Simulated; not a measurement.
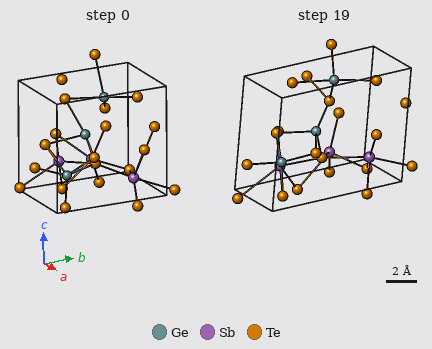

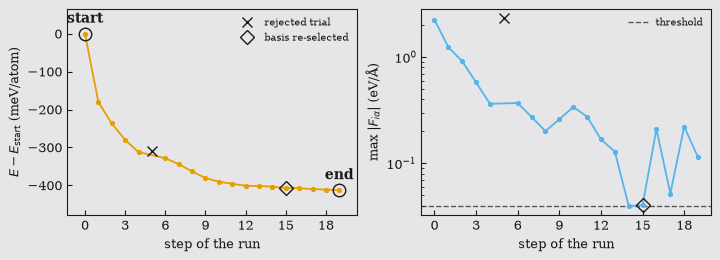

First and last geometry of a relaxation of an amorphous cell of composition GeSbTe$_{3}$ (coarse preliminary run), with the history of the run. The picture is a ball-and-stick view of the cell of the calculation, seen slightly off an axis.

Case: atoms packed at random at 1.08 times the crystal's volume.

All numbers below come from DFT PBE, scalar-relativistic, plane waves, PAW. Settings: plane-wave cutoff 420 eV; k-point mesh 2 × 2 × 2; occupations gaussian; smearing width 0.1 eV; mesh shifted by (0.5, 0.5, 0.5); no spin polarisation; cell and atoms relaxed; force threshold 0.04 eV/Å; at most 70 steps.

**What do the curves and the structures tell?**

The run was cut off at its time limit before the relaxation converged, so the last structure is only a point on the way. After 17 accepted moves (19 points after the start) the energy has fallen by 413 meV per atom. Largest force component: 2.2 eV/Å at the start, 0.11 eV/Å at the end. Pressure: 6.82 GPa at the start and −0.08 GPa at the end. The line search rejected the trial step at point 5 of the run, counted from 0. At 1 point the geometry stayed and the basis and grid were re-selected for the new cell (energy shift of 4.3 meV per atom at most each time). The largest moves relative to the cell, 0.97 Å, are those of Te atoms. Largest moves by element: Te 0.97 Å, Ge 0.95 Å, Sb 0.74 Å. Cell: a 8.181 → 7.701 Å (−5.9 %), b 7.909 → 9.397 Å (+18.8 %), c 7.610 → 7.902 Å (+3.8 %), α 84.7° → 75.8°, β 90.5° → 90.0°, γ 89.3° → 88.1°. Volume +13.0 %. Some distances before and after: Ge–Te 3.337 → 4.583 Å, Ge–Te 2.833 → 4.000 Å, Sb–Te 3.008 → 3.964 Å, Te–Te 3.726 → 2.883 Å. New near contacts form, among them: Ge–Te (3.69 → 2.87 Å), Te–Te (3.73 → 2.88 Å). Near contacts open, among them: Ge–Te (2.83 → 4.00 Å), Sb–Te (3.01 → 3.96 Å). Among the angles between lasting bonds that change: Te–Sb–Te 147.6° → 101.3°, Te–Ge–Te 130.6° → 166.5°, Te–Sb–Te 133.0° → 167.7°. Cost: 15 min on 2 threads of Intel(R) Xeon(R) Processor @ 2.50GHz (Skylake/Cascade Lake), with other jobs on the host, peak memory 1.2 GiB.

Limits of the set-up: the periodic images lie only 7.6 Å apart, so the values are limited by the cell's size.
